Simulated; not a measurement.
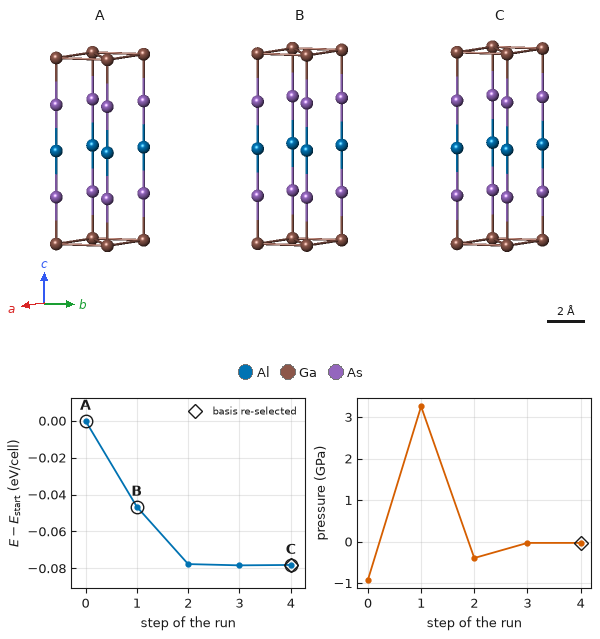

Frames of a relaxation of crystalline AlGaAs$_{2}$ (a generated structure, set up in P6/mmm), marked on the history of the run. A ball-and-stick model of the cell of the calculation, seen from a free direction.

Method: DFT PBE, scalar-relativistic, plane waves, PAW. (plane-wave cutoff 420 eV; k-point mesh 18 × 18 × 6; occupations gaussian; smearing width 0.1 eV; no spin polarisation; cell and atoms relaxed; force threshold 0.01 eV/Å; at most 80 steps)

Describe the path.

Answer. The largest moves relative to the cell, 0.005 Å, are those of As atoms. Ga and Al stay in place. The volume changes by −1.4 %, with a = b 2.917 → 2.854 Å (−2.1 %), c 10.433 → 10.747 Å (+3.0 %). Among the contacts that change: As–Ga 2.628 → 2.712 Å, Al–As 2.588 → 2.661 Å, Ga–Ga 2.917 → 2.854 Å. The space group stays P6/mmm (No. 191). The energy falls by 78.1 meV per cell of the calculation in 3 accepted moves (4 points after the start). Largest force component: 0.0018 eV/Å at the start, under 0.0001 eV/Å at the end. Pressure: −0.92 GPa at the start and −0.03 GPa at the end. At 1 point the geometry stayed and the basis and grid were re-selected for the new cell (energy shift of 0.2 meV per cell of the calculation at most each time). The run took 40 s on 1 thread of Intel(R) Xeon(R) Platinum 8559C (Emerald Rapids) (shared host), peak memory 0.61 GiB. Energy changes below include the shifts from bases selected anew. From step 0 to 1: volume −5.3 %, energy −46.6 meV per cell of the calculation. From step 1 to 4: volume +4.2 %, energy −31.5 meV per cell of the calculation.

```csv
step,"E − E(0), meV/atom","largest force component, eV/Å","pressure, GPa","volume, Å³/atom",note
0,0.00,0.0018,-0.92,19.213,
1,-11.65,0.0294,3.26,18.187,
2,-19.42,0.0200,-0.39,19.047,
3,-19.59,0.0001,-0.03,18.953,
4,-19.54,0.0001,-0.03,18.953,"same geometry, new basis"
```
